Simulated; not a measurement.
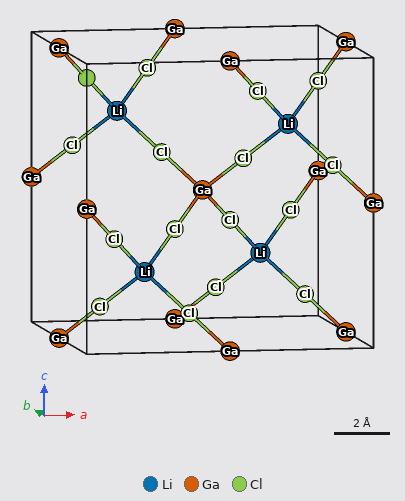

Lattice vibrations of a crystal of LiGaCl$_{4}$ (a generated structure), space group F-43m (No. 216), at the zone centre. A ball-and-stick model of the conventional cell (4 times the calculation's cell), seen slightly off an axis. Lengths and directions refer to the drawn axes.

Computed with DFT PBE, scalar-relativistic, plane waves, PAW. Settings: plane-wave cutoff 420 eV; k-point mesh 4 × 4 × 4; occupations fixed; no spin polarisation.

Frequencies are those without the non-analytic (LO–TO) term.

**Give the spectrum at this point.**

The calculation's cell holds 6 atoms, so there are 15 optical modes, in 6 levels. The optical modes span T₁ + E + 3T₂ + A₁. One level is unstable (imaginary frequency).

```csv
level,symmetry,frequency (cm⁻¹),activity
1,T₁,52i,silent
2,E,72,Raman-active
3,T₂,73,infrared- and Raman-active
4,T₂,250,infrared- and Raman-active
5,A₁,344,Raman-active
6,T₂,346,infrared- and Raman-active
```

The displacement patterns (one member of each degenerate set):

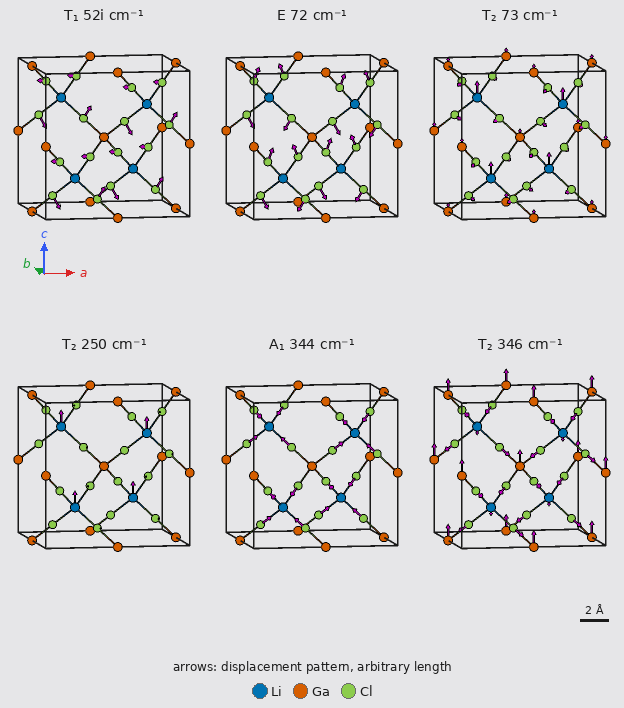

Timing: the PBE phonon run behind this took 3.3 min of wall time on one thread of Arm Neoverse V1, with a peak memory of 1.3 GiB. Command: `dft run input.yaml --threads 1 --pin off --max-ram 2560MiB --backend cpu --events-out ev --progress --plain --runs-dir out`. The host was shared, and the program was a development build.
